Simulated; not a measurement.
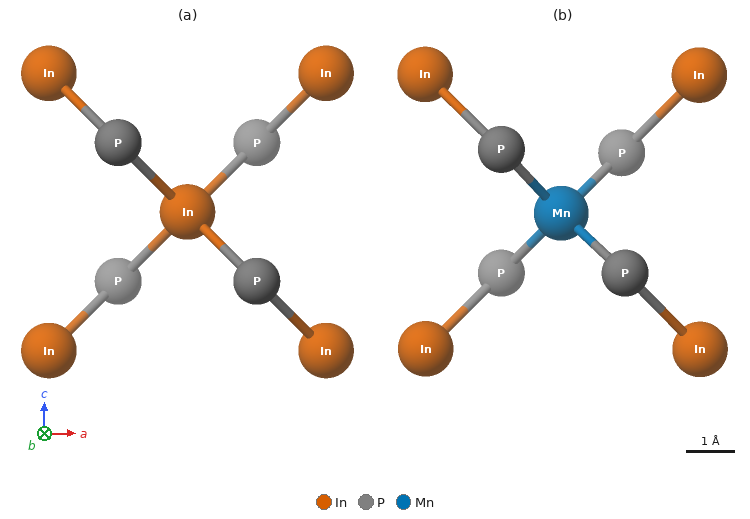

Left: perfect InP. Right: the same region with one point defect, after relaxing the atoms in a supercell of 64 sites. Style: ball-and-stick. Shown: the atoms within 4.6 Å of one point, in a slice 5.0 Å thick across the line of sight, along the b axis.

Method: DFT, PBEsol, PAW, plane waves. Set-up: plane-wave cutoff 420 eV; k-point mesh 1 × 1 × 1; mesh shifted by (0.25, 0.25, 0.25); collinear spin. Fermi-Dirac smearing of 0.01 eV. A uniform background neutralises the charged cell. The axes drawn are those of the host's conventional cell.

**Which defect is it?**

An indium atom is replaced by manganese.

The charge state of the cell is +2.

**What does the relaxation do around it?**

In the host the In atom has 4 P at 2.55 Å; the Mn atom ends with 4 P at 2.22 to 2.25 Å. Of the host's atoms, a phosphorus atom moves furthest from its site, by 0.37 Å. The cell's net moment is 2.00 μB.

Limits of the set-up: the cell is charged, on a uniform background, and energies carry no finite-size correction.

The PBEsol relaxation behind this (64 atoms in its input) took 17 s of wall time on one NVIDIA GB200 GPU, with 8 threads of Arm Neoverse V2. The machine was shared with other jobs. The program was a development build.
